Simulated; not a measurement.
A series of calculations on ZrGeTe

**1. Relaxation**

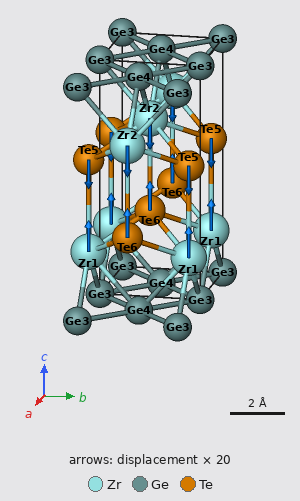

A relaxation of a crystal of ZrGeTe (built on the PbFCl type). The starting structure is drawn; blue arrows show the displacements (the part carried along by the change of the cell is left out), 20 times their true length.

Style: ball-and-stick. Shown: the cell of the calculation, repeated 2 × 1 × 1 with one cell outlined, slightly off an axis.

Case: volume × 0.960.

Level of theory: DFT PBE, scalar-relativistic, plane waves, PAW. Settings: plane-wave cutoff 420 eV; k-point mesh 8 × 8 × 4; occupations gaussian; smearing width 0.05 eV; no spin polarisation; cell relaxed at fixed volume; force threshold 0.01 eV/Å; at most 40 steps.

> What happened in the run?

Over 5 accepted moves (6 points after the start) the energy falls by 9.4 meV per cell of the calculation. Largest force component: 0.075 eV/Å at the start, 0.0074 eV/Å at the end. The pressure goes from 2.56 to 1.45 GPa. The SCF was repeated once at an unchanged geometry on a basis and grid sized afresh for the cell, which shifted the energy by less than 0.05 meV per cell of the calculation at most. The largest moves relative to the cell, 0.062 Å, are those of Zr1 and Zr2. Zr1 goes along +c. Largest moves by element: Zr 0.062 Å, Te 0.058 Å. Ge stays in place. The drawn cell changes at constant volume: a = b 3.805 → 3.855 Å (+1.3 %), c 9.010 → 8.775 Å (−2.6 %). Among the contacts that change: Zr1–Te5 3.543 → 3.331 Å, Ge3–Ge4 2.690 → 2.726 Å, Zr1–Ge3 2.865 → 2.886 Å, Zr1–Te6 2.939 → 2.958 Å. The space group stays P4/nmm (No. 129).

**2. Relaxation**

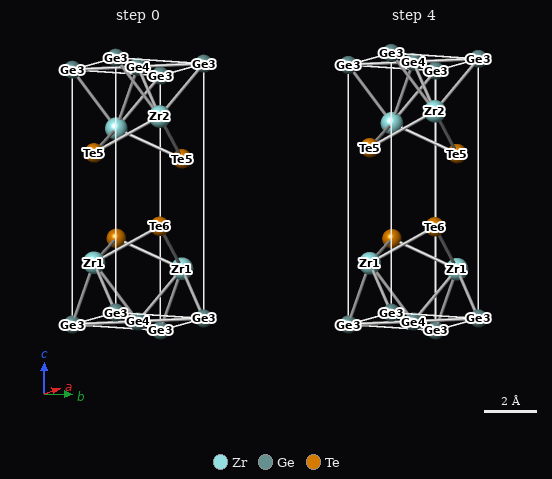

The structure of crystalline ZrGeTe (built on the PbFCl type) before (left) and after (right) a relaxation, at one scale.

A ball-and-stick model of the cell of the calculation, seen from a free direction.

Case: volume × 1.070.

Level of theory: DFT PBE, scalar-relativistic, plane waves, PAW.

Input
```yaml
crystal:
  lattice:
    - [3.8134843804, 0.0, 0.0]
    - [0.0, 3.8134843804, 0.0]
    - [0.0, 0.0, 9.9960766834]
  atoms:
    - { symbol: Zr, position: [0.5, 0.0, 0.2190214395] }
    - { symbol: Zr, position: [0.0, 0.5, 0.7809785605] }
    - { symbol: Ge, position: [0.0, 0.0, 0.0] }
    - { symbol: Ge, position: [0.5, 0.5, 0.0] }
    - { symbol: Te, position: [0.5, 0.0, 0.6502300506] }
    - { symbol: Te, position: [0.0, 0.5, 0.3497699494] }
basis:
  ecutwfc: 420
  ecutrho_ratio: 4
kpoints:
  mp_grid: { grid: [8, 8, 4] }
hamiltonian:
  xc: pbe
scf:
  occupations: { method: gaussian, width: 0.05 }
output:
  forces: true
  stress: true
  eigenvalues: true
relax:
  f_tol: 0.01
  max_steps: 40
  cell: { stress_tol: 0.1, fix: [volume] }
```

Launched with:
```bash
dft run input.yaml --threads 4 --pin off --max-ram 7168MiB --backend cpu --events-out ev --progress --plain --runs-dir out
```

**What changed between the two?**

After 2 accepted moves (4 points after the start) the energy has fallen by 23.8 meV per cell of the calculation. The largest force component goes from 0.16 to 0.0044 eV/Å. Pressure: −2.08 GPa at the start and −0.22 GPa at the end. The line search rejected the trial step at point 1 of the run, counted from 0. The SCF was repeated once at an unchanged geometry on a basis and grid sized afresh for the cell, which shifted the energy by less than 0.05 meV per cell of the calculation at most. The largest moves relative to the cell, 0.081 Å, are those of Te5 and Te6. Te5 goes along +c. By element the largest moves are Te 0.081 Å, Zr 0.059 Å. Ge stays in place. The drawn cell changes at constant volume: a = b 3.813 → 3.778 Å (−0.9 %), c 9.996 → 10.186 Å (+1.9 %). Among the contacts that change: Ge3–Ge4 2.697 → 2.671 Å, Zr1–Ge3 2.903 → 2.878 Å, Zr1–Te6 2.997 → 2.976 Å. The space group stays P4/nmm (No. 129).

Limits of the set-up: without a dispersion correction the spacing of layers or molecules that only dispersion holds together is unreliable.

**3. A change**

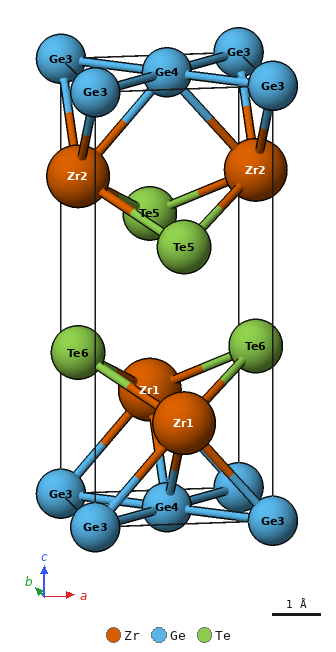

The starting point is crystalline ZrGeTe (built on the PbFCl type). The picture is a ball-and-stick view of the cell of the calculation, seen slightly off an axis.

All numbers below come from DFT PBE, scalar-relativistic, plane waves, PAW. Settings: plane-wave cutoff 420 eV; k-point mesh 8 × 8 × 4; occupations gaussian; smearing width 0.05 eV; no spin polarisation.

Now this is done to it. The cell is strained by +0.5 % roughly along [2 0 1], −0.5 % roughly along [2 0 −1], none along the third axis (volume 0.0 %), the atoms keeping their fractional coordinates. No relaxation follows.

### What does the calculation give for the changed structure?

The energy changes by less than 1 meV per atom. The pressure goes from 0.0 to 0.0 GPa. The principal stresses (compression positive) are 0.7 GPa along [2 0 −1], −0.7 GPa roughly along [2 0 1], none along the third axis. The largest forces, 0.05 eV/Å, act on Te5 and Te6. Some distances before and after: Ge–Zr 2.884 → 2.870 to 2.898 Å, Te–Zr 2.963 → 2.956 to 2.971 Å. The space group (tolerance 0.01 Å) goes from P4/nmm (No. 129) to P2_1/m (No. 11).

Wall times with 6 atoms in the input: PBE single point, 2.7 s; PBE fixed-volume relaxation (2 runs), 9.2 to 11 s each; PBE cell relaxation, 30 s. They ran on 4 threads of AMD EPYC 9R45 (Zen 5). Each time covers all that its run computed. The hosts were shared, so the times are rough. The program was a development build.
